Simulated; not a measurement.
System: Ti.

Calculation: a formula put on the sites of a structure type, uncorrected energy per atom over the elements' standard states (H N O F Cl as gases), plane-wave PAW DFT, cell and atoms relaxed at 0 K and 0 GPa, spin start parallel or as listed, metals to 4 meV/atom. Level: r2SCAN, no spin polarisation.

wave cutoff 500 eV.

The names give the starting types; a cell can relax into another structure.

What does the calculation give for the energy above the element's standard state of each starting structure type? The cases: indium (bct); alpha-mercury type; simple cubic; lonsdaleite type.

The same space group, volume and energy are reached by indium (bct) and alpha-mercury type (No. 225). The lowest are indium (bct) and alpha-mercury type, which are equal within what the calculation resolves; the next, simple cubic, is 0.844 eV/atom higher. In rising order: indium (bct) (0.071), alpha-mercury type (0.071), simple cubic (0.915), lonsdaleite type (1.513), in eV/atom. The volume per atom, in Å³, is 17.36 for indium (bct), 17.36 for alpha-mercury type, 18.13 for simple cubic and 23.77 for lonsdaleite type. The final space group number is 225 for indium (bct), 225 for alpha-mercury type, 221 for simple cubic and 191 for lonsdaleite type.

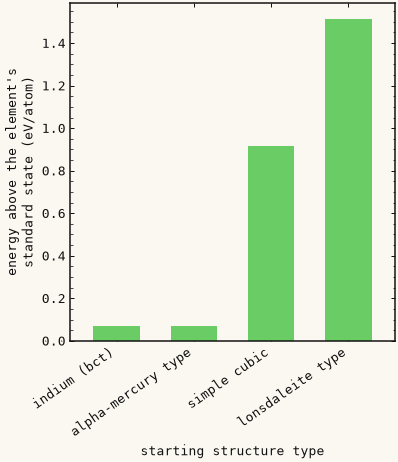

Time and hardware: 4 timed runs behind this (r2SCAN cell relaxation) needed 23 s to 2.5 min of wall time each, on one thread (processor not recorded). The program was a development build.
